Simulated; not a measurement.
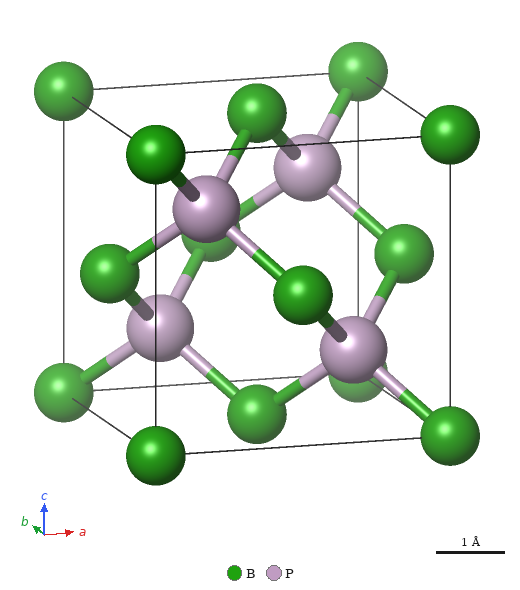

This is a crystal of BP (built on the zincblende type) at its r2SCAN-relaxed geometry. A ball-and-stick model of the conventional cell (4 times the calculation's cell), seen slightly off an axis. Lengths and directions refer to the drawn axes.

All numbers below come from DFT, PBE, plane waves, PAW. Settings: plane-wave cutoff 420 eV; k-point mesh 10 × 10 × 10; occupations fermi dirac; smearing width 0.02 eV; no spin polarisation.

Now this is done to it. All lengths are scaled by +3.0 % (volume +9.3 %). The atoms were relaxed with r2SCAN under that strain, and this is a single point on that geometry.

**What is the effect?**

Energy change: +36.7 meV per atom. The pressure goes from 1.3 to −11.2 GPa. All forces vanish by symmetry. Near-neighbour distances before and after: B–P 1.964 → 2.023 Å. The space group stays F-43m (No. 216).

Drawn alike, the variant:

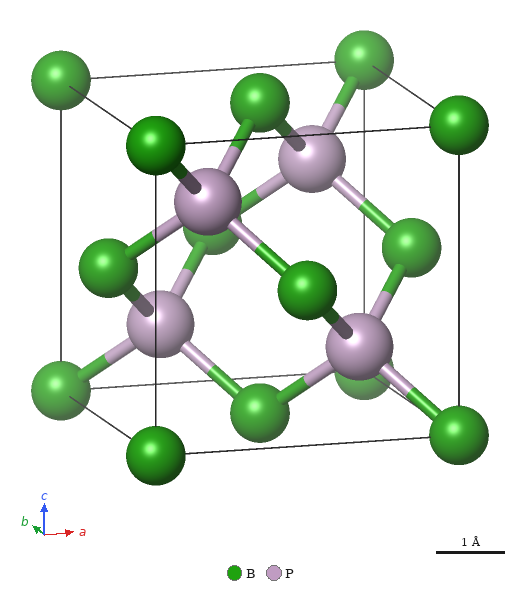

Time and hardware: of two timed runs behind this (PBE single point; inputs of 2 atoms), the shorter needed 0.71 s of wall time and the longer 0.72 s, on 2 threads of AMD EPYC 7R13 (Zen 3). The hosts were shared, and the program was a development build.
